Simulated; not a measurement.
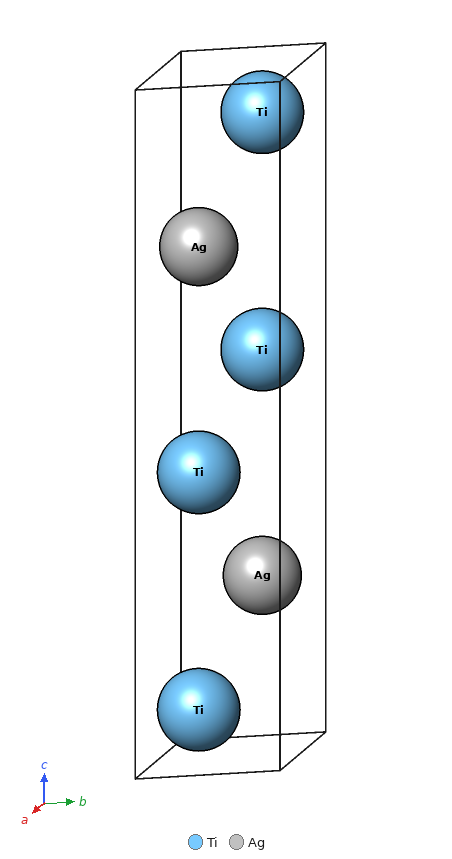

Drawn in the spheres-only manner and seen slightly off an axis. The edges of the conventional unit cell are marked. Cell: a = 2.92 Å, b = 2.92 Å, c = 14.15 Å, α = 90.00°, β = 90.00°, γ = 120.00°.

Its origin is a structure type filled with these elements by a generator (whether the compound takes this form wasn't checked). Earlier steps of the study may have refined or changed the cell and positions. It went into a calculation with the program.

> Caption:

The material is Ti₂Ag. Its lattice is primitive hexagonal, its space group P6_3/mmc (No. 194). Atoms per cell: 6 (4 Ti, 2 Ag). Ti is linked to nine Ti and three Ag in a distorted anticuboctahedral arrangement (about 2.8 to 2.9 Å to Ti, 3.0 Å to Ag). Around each Ag lie six Ti and six Ag in an anticuboctahedral arrangement (about 3.0 Å to Ti, 2.9 Å to Ag).

The calculation: DFT PBE, scalar-relativistic, plane waves, PAW, with an energy cutoff of 420 eV, a 12×12×4 sampling of the Brillouin zone, Gaussian smearing of 0.1 eV, no spin polarisation.

> Metal or not?

A metal: bands cross the Fermi level.

> How charged are the atoms, by the Bader scheme?

Ti +0.32 e; Ag -0.64 e.

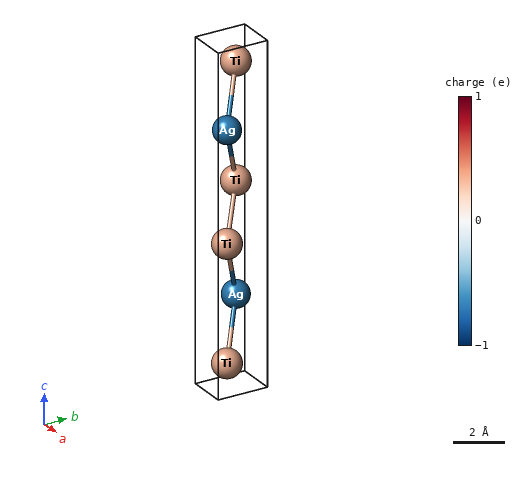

The atoms coloured by those charges. The run's cell of 6 atoms is drawn.

> Is this the optimised geometry for these settings?

Yes. All forces vanish to within 0.01 eV/Å. The pressure is 0.0 GPa, close to zero.

Cost: the PBE single point behind this (6 atoms in its input) took 74 s of wall time on one thread of Arm Neoverse V2, with a peak memory of 0.69 GiB. Command: `dft run input.yaml --threads 1 --pin off --max-ram 2560MiB --backend cpu --events-out ev --progress --plain --runs-dir out`. The host was shared, and the program was a development build.
